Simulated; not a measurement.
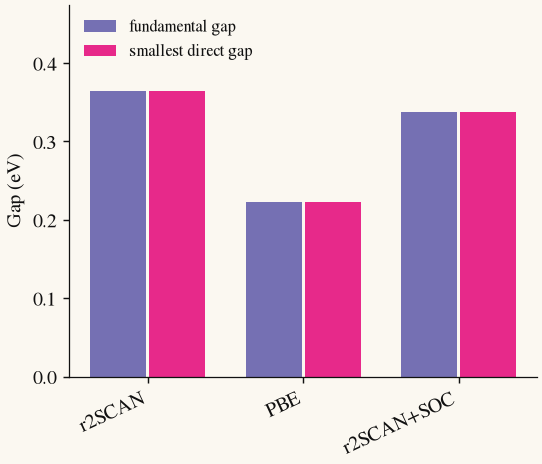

Gaps of GeSe, space group Fm-3m, 2 atoms in the cell, rocksalt type, hydrostatic strain +4.0%, at several levels of theory on one cell (plane waves and PAW; edges over the mesh and the special points).

How does the gap depend on the level, and does its kind change?

In rising order: PBE 0.22 eV, r2SCAN+SOC 0.34 eV and r2SCAN 0.37 eV. It is direct at every level.

Timing: 3 timed runs behind this took 0.85 to 18 s of wall time each, on 2 threads of AMD EPYC 7R13 (Zen 3), plus one NVIDIA H100 GPU for one of the runs. Shared hosts; development build.
